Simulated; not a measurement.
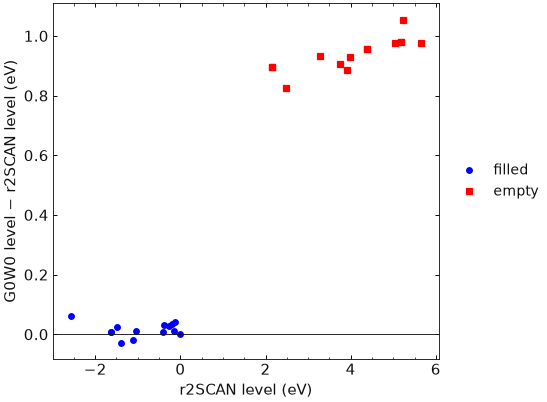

Change of each level from r2SCAN to G0W0 against its r2SCAN energy, both sets counted from their own valence top.

System: CsCl-type TlI, space group Pm-3m, 2 atoms in the cell, relaxed with r2SCAN; cubic a = 4.244 Å. Starting point: r2SCAN, built-in PAW set, no spin polarisation, no spin-orbit coupling, 4×4×4 k mesh, 500 eV cutoff, fixed occupations. Many-body step: G0W0 with empty bands 528, screening cutoff 210 eV and frequency treatment contour deformation.

Q: What does G0W0 do to the gap?

A: Over the k points that were corrected, the smallest gap goes from 2.16 eV in r2SCAN (X to R) to 3.05 eV in G0W0 (X to R), a change of +0.89 eV (+41 %).

Q: What are the quasiparticle weights at the band edges?

A: The quasiparticle weight (renormalisation factor) lies between 0.74 and 0.81 for the top filled and first empty levels.

Q: Is the correction a rigid shift of the empty levels?

A: Counted from the valence top, the lowest empty level moves by +0.83 eV at X, +0.89 eV at R and +0.98 eV at M; over the 7 points that were corrected the shifts run from +0.83 to +0.98 eV: a spread of 0.15 eV on a mean of 0.91 eV, so one scissor shift describes this level only roughly.

```csv
k point,r2SCAN direct gap (eV),G0W0 direct gap (eV)
X,2.47,3.30
R,3.78,4.67
M,5.30,6.24
```

Spin-orbit coupling is left out, which matters for Tl and I. The k mesh is thin for GW. The PAW data sets were made with another functional. Bands, cutoffs and mesh are finite, so these values aren't at the basis limit.

Timing: the run behind this (2 atoms in its input) took 5.6 min on 2 threads of Arm Neoverse V2, with a peak memory of 1.1 GiB. Command: `dft run input.yaml --threads 2 --pin off --max-ram 3686MiB --backend cpu --events-out ev --progress --plain --runs-dir out`. The host was shared, so the time is rough. The program was a development build.
